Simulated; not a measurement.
**Energy of C along an even scaling of the cell**

System: C (1 atom in the cell).
Method: DFT, RPBE, plane waves (420 eV) with PAW, scalar-relativistic, no spin polarisation.

The 5 runs differ only in the geometry, by an even scaling of the cell at fixed fractional positions.

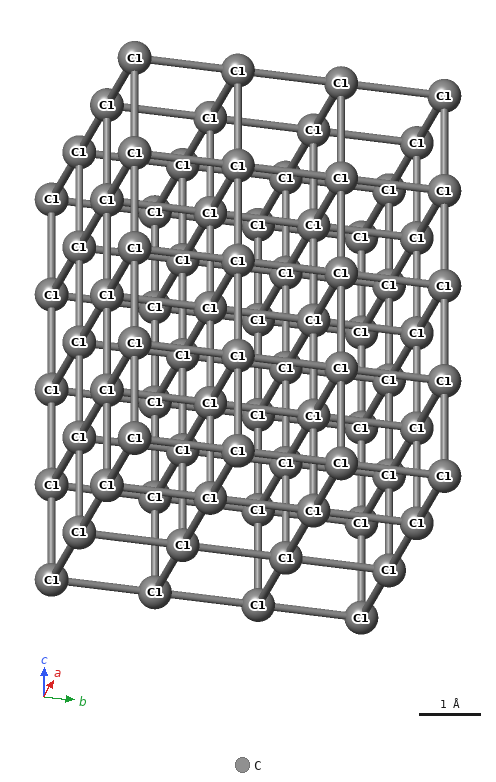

Figure 1. The structure of run 3 (ball-and-stick view of the cell of the calculation, repeated 3 × 3 × 4, seen at an oblique angle; atoms are numbered from 1 in the order of the input).

**Input of run 3**
```yaml
crystal:
  lattice:
    - [1.7779627791, 0.0, 0.0]
    - [0.0, 1.7779627791, 0.0]
    - [0.0, 0.0, 1.7779627791]
  atoms:
    - { symbol: C, position: [0.0, 0.0, 0.0] }
hamiltonian:
  xc: rpbe
  pseudopotentials:
    kind: paw
    paw:
      C: "pseudopotentials/C.paw"
basis:
  ecutwfc: 420
  fft_grid_basis: typed
kpoints:
  mp_grid: { grid: [20, 20, 20], shift: [0, 0, 0] }
magnetization:
  spin_polarized: false
scf:
  occupations: { method: fermi_dirac, width: 0.1 }
  lower_state_search: "off"
output:
  stress: true
```

Lattice vectors (Å) and fractional positions of run 3:
```
   1.777963    0.000000    0.000000
   0.000000    1.777963    0.000000
   0.000000    0.000000    1.777963
C   0.000000  0.000000  0.000000
```

Run 4 differs from it as follows:
```diff
-    - [1.7779627791, 0.0, 0.0]
-    - [0.0, 1.7779627791, 0.0]
-    - [0.0, 0.0, 1.7779627791]
+    - [1.8013597093, 0.0, 0.0]
+    - [0.0, 1.8013597093, 0.0]
+    - [0.0, 0.0, 1.8013597093]
```

**Results, with one run withheld**

```tsv
run	volume per atom (Å³)	free energy per atom, from the lowest run given (meV)	pressure (GPa)
1	4.946	115.86	55.53
2	5.396	15.51	18.31
3	5.620	0.00	4.19
4	5.845	?	?
5	6.295	51.26	−25.72
```

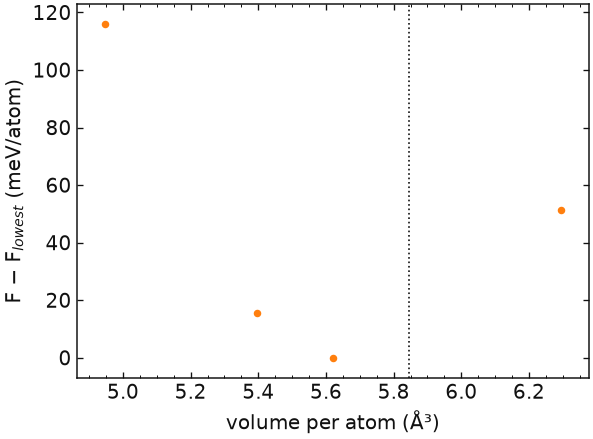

Figure 2. Free energy per atom of the runs given; the dotted line marks run 4.

Estimate the energy of run 4 from the others.

A quadratic polynomial in V^(−2/3) (the Birch–Murnaghan form), fitted to the 4 runs given, misses them by at most 0.32 meV per atom. With x = V^(−2/3) − 0.31980 Å⁻², it reads F = 3.967 + 1487.6 x + 1.2353e+05 x² (meV per atom). At run 4 it gives 3.35 meV per atom, and the run itself gives 2.71. The slope of the fit gives a pressure −dF/dV of −7.78 GPa there, and the run prints −7.71 GPa. The two needn't agree exactly: the fit is approximate, and the printed stress carries an error of its own. The fit has its minimum at 5.689 Å³ per atom, where V d²F/dV² gives 304 GPa: the bulk modulus at this level, since symmetry fixes the shape and the positions.

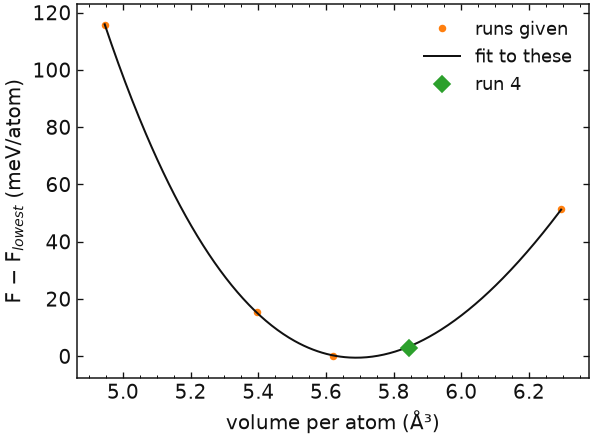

Figure 3. The fit and the withheld run.

**Output, shortened to warnings, some set-up lines, iterations and results (run 4)**
```
Basis set: ecut = 420 eV, 123 PW (Γ)
Symmetry: 48 space group operations
k-points: 286 of 8000
Initial density: superposition of atomic densities (neutral atoms: chi_scale 0, normalization atom), corrected by the library's trained network
[...]
SCF iter   1: F=—  HF=-249.431073 eV  |F-HF|=—  |Δ(HF+E_count)|=         —  Δρ=5.88e-3  dr2=3.82e-4  ethr=1.77e-3  ⟨swp⟩=5.0  Hψ=13350  notcnv=0
SCF iter   2: F=—  HF=-249.431539 eV  |F-HF|=—  |Δ(HF+E_count)|=   4.66e-4  Δρ=3.06e-3  dr2=1.02e-4  ethr=9.56e-6  ⟨swp⟩=1.1  Hψ=4036  notcnv=0
SCF iter   3: F=—  HF=-249.431745 eV  |F-HF|=—  |Δ(HF+E_count)|=   2.06e-4  Δρ=1.53e-4  dr2=9.07e-7  ethr=2.55e-6  ⟨swp⟩=2.0  Hψ=2279  notcnv=0
SCF iter   4: F=—  HF=-249.431745 eV  |F-HF|=—  |Δ(HF+E_count)|=   1.94e-8  Δρ=5.10e-5  dr2=1.06e-7  ethr=2.27e-8  ⟨swp⟩=1.1  Hψ=1763  notcnv=0
SCF iter   5: F=-249.431745 eV  HF=-249.431745 eV  |F-HF|=1.46e-10  |Δ(HF+E_count)|=   1.74e-8  Δρ=2.72e-6  dr2=1.12e-10  ethr=2.65e-9  ⟨swp⟩=2.0  Hψ=2270  notcnv=0
SCF iter   6: F=-249.431745 eV  HF=-249.431745 eV  |F-HF|=1.99e-13  |Δ(HF+E_count)|=  1.48e-10  Δρ=1.23e-7  dr2=5.46e-13  ethr=2.79e-12  ⟨swp⟩=1.0  Hψ=4766  notcnv=0
SCF 1 converged in 6 iterations: F = -249.431745 eV  dr2 = 5.46e-13
SCF converged after 6 iterations
Free energy (F): -249.431745 eV
Harris-Foulkes:  -249.431745 eV  (|F-HF|=1.99e-13)
Internal energy: -249.421007 eV  (E = F + TS)
E sigma→0 (E₀):  -249.426376 eV
Entropy (-TS):   -0.010739 eV (-10.739 meV/atom)
Fermi energy:    13.597860 eV
--- Per-component energies (eV) ---
  E_band       = 21.153872
  E_kinetic    = 85.489408
  E_local      = -38.925069  (includes V_loc(G=0)·N_el)
  E_nonlocal   = 26.258843
  E_hartree    = 6.101230
  E_xc         = -47.494957
  E_vxc        = -58.886320  (∫ρ·V_xc dr)
  E_paw        = -99.390145  (= ΣΔE_a)
  E_vpaw       = -4.985456  (= ΣTr[D̂ρ^β])
  E_aug_tail   = 0.000004  (compensation charges beyond the density's cutoff)
  E_ewald      = -181.445505
  E_core_change = -0.014814  (= ΣΔE_core)
  E_smearing   = -0.010739  (= −TS)
  E_closure    = 0.000000  (closes the sum)
  Σ components = -249.431745   (vs F -249.431745, Δ=0.00e0)
--- Stress (GPa, compression-positive) ---
       -7.712864      -0.000000       0.000000
        0.000000      -7.712864       0.000000
        0.000000       0.000000      -7.712864
  P = ⅓ Tr σ = -7.7129 GPa (-77.129 kbar)
```

Cost: 5 timed runs behind this (RPBE equation of state) took 0.65 to 0.72 s of wall time each (median 0.7 s), on 2 threads of Arm Neoverse V1. The hosts were shared, so the times are rough. The program was a development build.
